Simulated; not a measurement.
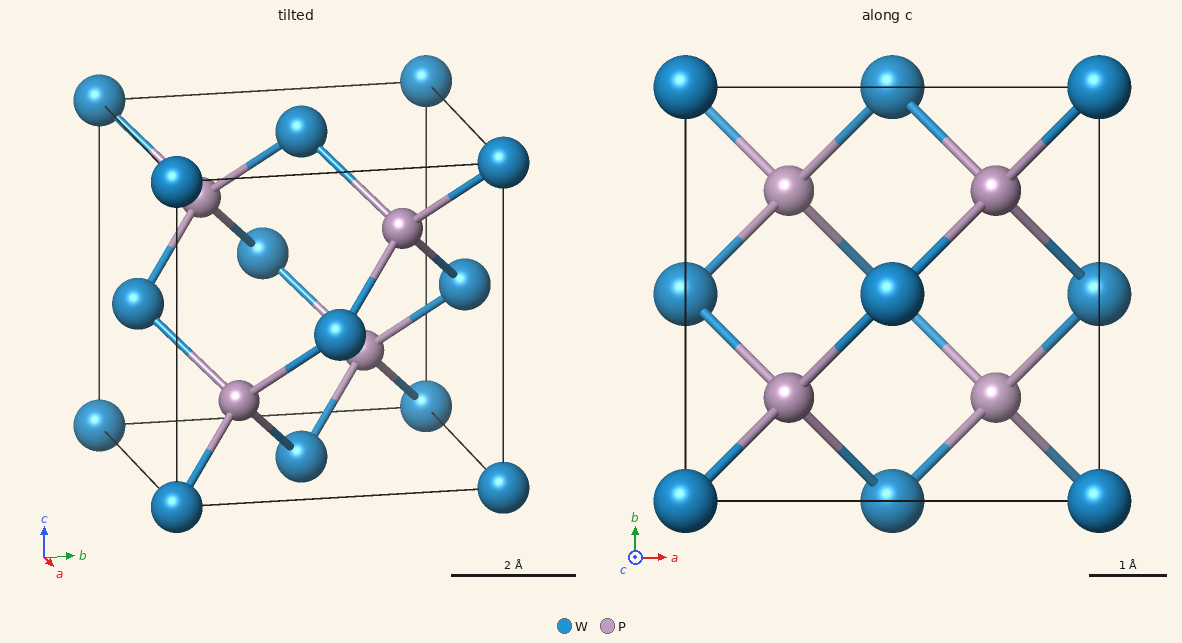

We look at a ball-and-stick model of the crystal slightly off an axis and along the c axis. Atoms at the boundary of the conventional unit cell (the box) are drawn once for each face, edge or corner they touch.

PW, zinc blende (sphalerite type), space group F-43m (No. 216), a = 5.422 Å, b = 5.422 Å, c = 5.422 Å, α = 90.00°, β = 90.00°, γ = 90.00°. The cell started as a structure type filled with these elements by a generator (whether the compound takes this form wasn't checked). Earlier steps of the study, as a rule a relaxation of our own, may have changed the cell and positions, so they can lie some per cent off the listed ones. It went into a calculation with the program.

This one geometry was computed with an electronic-structure code (DFT, plane waves, PAW) at five levels of theory: r2SCAN, PBE, PBEsol, LDA and PBE with spin-orbit coupling.

### Which level gives the highest pressure at this volume, and what does that say about its equilibrium volume?

Highest: PBE (0.0 GPa) and PBE with spin-orbit coupling (0.5 GPa), which points to the largest equilibrium volume. Lowest, with the smallest volume: LDA (-6.8 GPa). Levels within 0.5 GPa of each other can't be told apart.

### How does the band gap change with the level of theory?

All levels give a metal.

### Collect the results in a table.

| level | cutoff (eV) | k-mesh of the run's cell | gap (eV) | pressure (GPa) |
| --- | --- | --- | --- | --- |
| r2SCAN | 500 | 12×12×12 | metal | -2.4 |
| PBE | 420 | 12×12×12 | metal | 0.0 |
| PBEsol | 420 | 12×12×12 | metal | -4.2 |
| LDA | 420 | 12×12×12 | metal | -6.8 |
| PBE with spin-orbit coupling | 420 | 12×12×12 | metal | 0.5 |

Gaps are taken on the k-mesh, the band path or extra points of each run.

Wall time of the runs with 2 atoms in the input: PBE single point, 1.9 s; PBEsol single point, 2.2 s; LDA single point, 2.2 s; r2SCAN single point, 5 s; PBE single point with spin-orbit coupling, 12 s. They ran on 2 threads of Arm Neoverse V2. Launch command: `dft run input.yaml --threads 2 --pin off --max-ram 2662MiB --backend cpu --events-out ev --progress --plain --runs-dir out`. This isn't a like-for-like benchmark. The hosts were shared, and the program was a development build.
